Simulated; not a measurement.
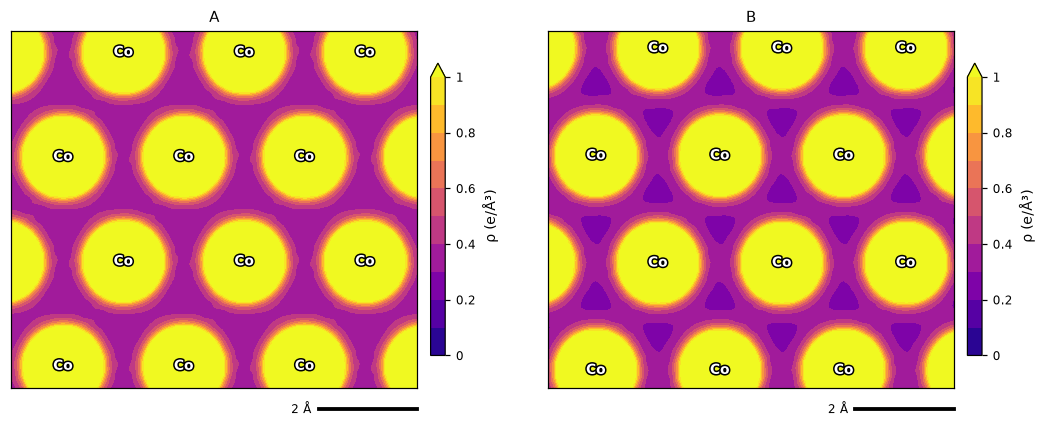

Co. The valence charge density (pseudo) of two cells that differ in size, on the (100) plane of each (indices in the axes of the calculation cell), at one length scale and on one colour scale: B has 11.2 Å³ an atom and A 10.3.

Level of theory: DFT, PBE, plane waves (420 eV) with PAW, scalar-relativistic.

The larger cell:

```cif
data_structure
_symmetry_space_group_name_H-M 'P 1'
_symmetry_Int_Tables_number 1
_cell_length_a 2.5086
_cell_length_b 2.5086
_cell_length_c 2.5086
_cell_angle_alpha 60.000
_cell_angle_beta 60.000
_cell_angle_gamma 60.000
_cell_volume 11.16
loop_
_atom_site_label
_atom_site_type_symbol
_atom_site_fract_x
_atom_site_fract_y
_atom_site_fract_z
_atom_site_occupancy
Co1 Co 0.00000 0.00000 0.00000 1
```

The smaller cell: a = 2.445 Å, b = 2.445 Å, c = 2.445 Å, α = 60.00°, β = 60.00°, γ = 60.00°.

Question: What changes from the larger cell to the smaller?

Answer: From the larger cell to the smaller, the shortest Co–Co contact goes from 2.51 to 2.45 Å, and the density at its midpoint from 0.32 to 0.37 e/Å³; the pressure goes from −16 to 0.0 GPa.

Of two timed runs behind this (PBE equation of state), the shorter needed 3 s of wall time and the longer 3.1 s, on one thread of Intel Xeon Platinum 8259CL (Skylake/Cascade Lake). The hosts were shared, so the times are rough. The program was a development build.
